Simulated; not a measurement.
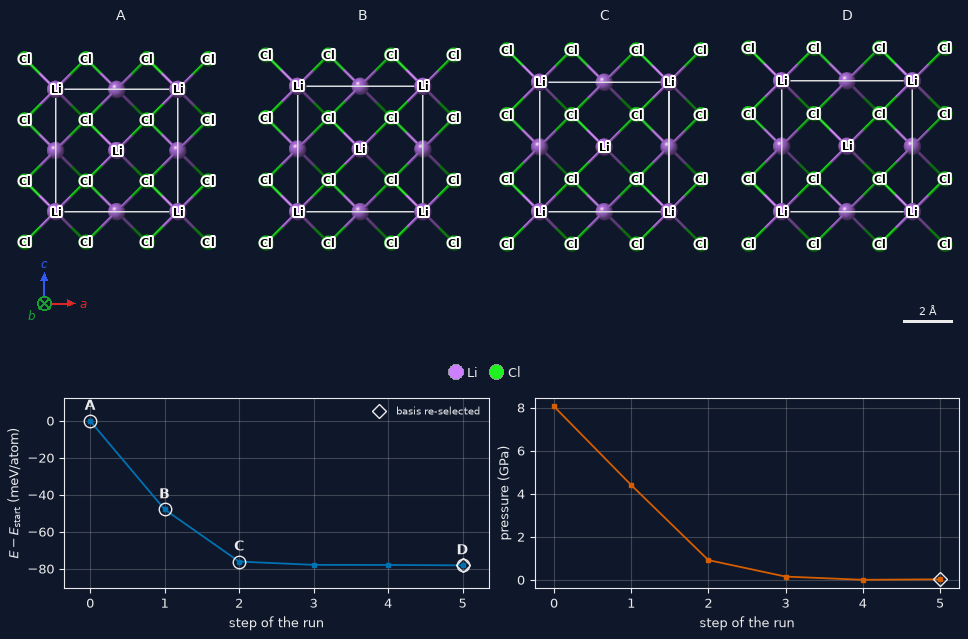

Frames of a relaxation of crystalline LiCl (built on the BP-216 type type), marked on the history of the run. Style: ball-and-stick. Shown: the conventional cell (4 times the calculation's cell), along the b axis. Lengths and directions refer to the drawn axes.

The calculation used DFT, PBEsol, plane waves, PAW. Set-up: plane-wave cutoff 420 eV; k-point mesh 8 × 8 × 8; occupations fermi dirac; smearing width 0.03 eV; no spin polarisation; cell and atoms relaxed; force threshold 0.01 eV/Å; at most 120 steps.

### Describe the path.

The atoms keep their places relative to the cell (all moves are under 0.005 Å). The volume changes by +22.5 %, with a = b = c 5.084 → 5.439 Å (+7.0 %). Some distances before and after: Cl–Li 2.202 → 2.355 Å. The space group stays F-43m (No. 216). Over 4 accepted moves (5 points after the start) the energy falls by 78.1 meV per atom. All forces vanish by symmetry, so only the cell relaxes. The pressure goes from 8.06 to 0.03 GPa. The SCF was repeated once at an unchanged geometry on a basis and grid sized afresh for the cell, which shifted the energy by 0.2 meV per atom at most. The run took 2.1 s on 2 threads of AMD EPYC 7R13 Processor (Zen 3), with other jobs on the host, peak memory 0.52 GiB. Energy changes below include the shifts from bases selected anew. From step 0 to 1: volume +7.6 %, energy −47.9 meV per atom. From step 1 to 2: volume +10.1 %, energy −28.2 meV per atom. From step 2 to 5: volume +3.3 %, energy −2.0 meV per atom.

```json
{"step": "0", "E − E(0), meV/atom": "0.00", "pressure, GPa": "8.06", "volume, Å³/atom": "16.428", "note": ""}
{"step": "1", "E − E(0), meV/atom": "-47.86", "pressure, GPa": "4.41", "volume, Å³/atom": "17.680", "note": ""}
{"step": "2", "E − E(0), meV/atom": "-76.08", "pressure, GPa": "0.92", "volume, Å³/atom": "19.469", "note": ""}
{"step": "3", "E − E(0), meV/atom": "-77.84", "pressure, GPa": "0.16", "volume, Å³/atom": "20.003", "note": ""}
{"step": "4", "E − E(0), meV/atom": "-77.90", "pressure, GPa": "0.01", "volume, Å³/atom": "20.117", "note": ""}
{"step": "5", "E − E(0), meV/atom": "-78.11", "pressure, GPa": "0.03", "volume, Å³/atom": "20.117", "note": "same geometry, new basis"}
```
